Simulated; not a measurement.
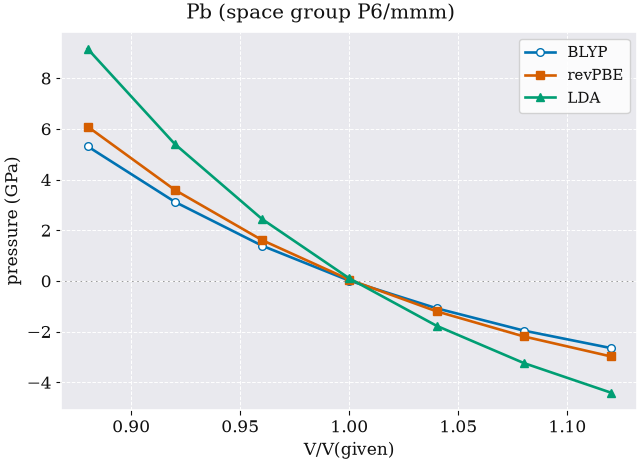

The plot gives the computed pressure against V/V(given), with one curve for each functional, for Pb (space group P6/mmm).

Computed with an electronic-structure code: plane-wave DFT, scalar-relativistic PAW made under PBE with cores redone for the functional, no dispersion; the given relaxed cell is scaled uniformly, energy at zero smearing counts from the unscaled cell, pressure at the given Fermi-Dirac smearing is positive in compression. All runs: no spin polarisation.

- wave cutoff: 420 eV
- smearing width: 0.1 eV

Settings that differ: BLYP: k mesh 7×7×10; revPBE: k mesh 7×7×10; LDA: k mesh 8×8×11; V(given) differs: BLYP 35.14 Å³/atom, revPBE 33.17 Å³/atom, LDA 29.20 Å³/atom.

The numbers behind the figure:

BLYP:
```csv
V/V(given),pressure (GPa)
0.88,5.31
0.92,3.12
0.96,1.39
1.00,0.01
1.04,-1.08
1.08,-1.96
1.12,-2.65
```

revPBE:
```csv
V/V(given),pressure (GPa)
0.88,6.09
0.92,3.59
0.96,1.61
1.00,0.05
1.04,-1.20
1.08,-2.19
1.12,-2.98
```

LDA:
```csv
V/V(given),pressure (GPa)
0.88,9.16
0.92,5.40
0.96,2.44
1.00,0.10
1.04,-1.77
1.08,-3.24
1.12,-4.41
```

Time and hardware: 21 timed runs behind this (inputs of 3 atoms) took 2.5 to 6.4 s of wall time each (median 4.1 s), on 2 threads of Arm Neoverse V2 (where recorded). Some hosts were shared with other jobs. The program was a development build.
